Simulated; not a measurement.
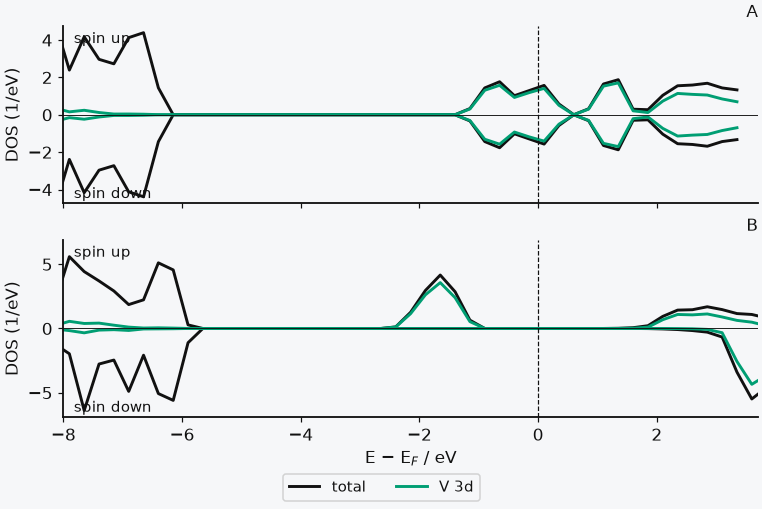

Spin-resolved densities of states of RbVF₃, space group P1, 5 atoms in the cell, a distorted cell, in two magnetic states on the same cell (spin down negative; each from its own Fermi level; a run without spin polarisation is drawn as two equal halves). Level of theory: DFT with PBE, PAW plane waves, Ueff = 2.96 eV on V d, spin-polarised, 4×5×4 k mesh, 420 eV cutoff, Gaussian smearing of 0.017 eV.

**Which panel is which state: ferromagnetic and non-magnetic?**

A is non-magnetic (metal); B is ferromagnetic (net moment 3.0 μB, local moments 3.0 μB in all, gap 2.20 eV). Unequal spin channels mark a net moment; equal ones mean that moments cancel or are absent.

**Which of these states is lowest in energy?**

The ferromagnetic one; the non-magnetic state lies 575 meV an atom higher. Other orders weren't compared here.

The atoms aren't at rest in this cell (largest force 4.2 eV/Å), so the relaxed material can differ.

Cost: of two timed runs behind this (inputs of 5 atoms), the shorter took 56 s of wall time and the longer 1.9 min, on one thread (processor not recorded). The program was a development build.
